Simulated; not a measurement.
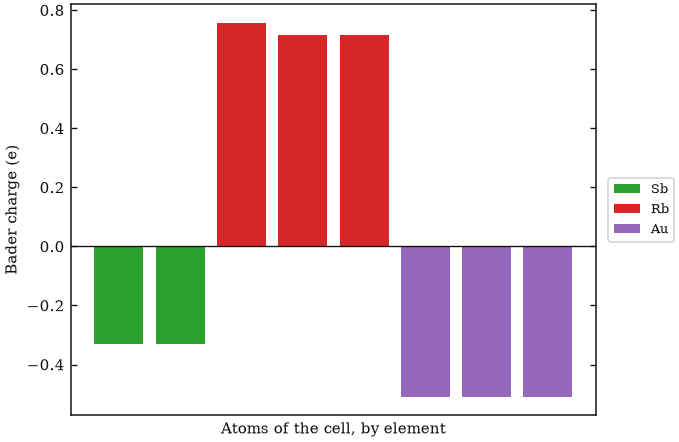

Bader charges of the atoms (positive: electrons lost).

Structure: Rb3Sb2Au3, space group R-3m (No. 166), 8 atoms in the cell, a structure borrowed from another compound.

DFT with PBEsol, PAW plane waves, no spin polarisation, 5×5×5 k mesh, 420 eV cutoff, Fermi-Dirac smearing of 0.1 eV.

**Which way does charge flow, and how much?**

The Bader charges are Rb +0.73 e, Sb −0.33 e and Au −0.51 e. Summed over the cell, Rb gives up most (2.2 e) and Au takes most (1.5 e).

The structure was built from a prototype or by substitution, so it need not be a known phase. The atoms aren't at rest in this cell (largest force 0.6 eV/Å), so the relaxed material can differ. Spin-orbit coupling is left out, which matters for Au.

Time and hardware: the run behind this (8 atoms in its input) needed 1.7 min (wall time) on one thread (processor not recorded). The program was a development build.
